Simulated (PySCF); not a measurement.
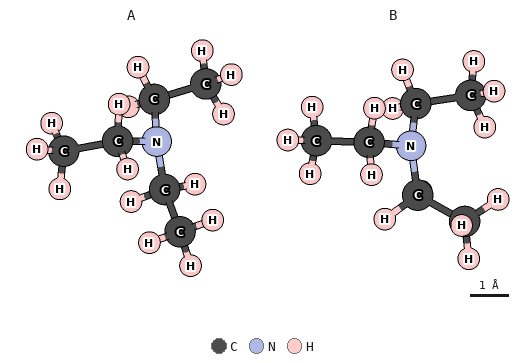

Two geometries of C6H15N, drawn at one scale. One is the start of a relaxation, the other its converged end. Style: ball-and-stick. Shown at a tilt.

Computed with PySCF 2.14.0, density-fitted response routines, PBE0-D3(BJ)/def2-SVP geometry optimisation, gas phase. 

### Which one is relaxed?

Structure A is the relaxed one. The start comes from GFN2-xTB. The energy falls by 0.101 eV in 16 geometry steps. The largest force component goes from 0.79 to 0.011 eV/Å. The forces were under the threshold at step 3 (counted from 0), but the run went on from there. An H atom moves most after the best rigid fit: 1.41 Å. By element the largest moves are H 1.41 Å, C 0.71 Å, N 0.25 Å. Among the contacts that change: C–H 1.096 → 1.115 Å, C–C 1.529 → 1.518 Å. Among the angles between lasting bonds that change: N–C–C 110.9° → 113.8°, N–C–H 110.2° → 107.4°, C–C–H 110.1° → 112.5°. Among other motions, groups turn about C–N by about 50°. The run took about 3 core-minutes on a shared host.
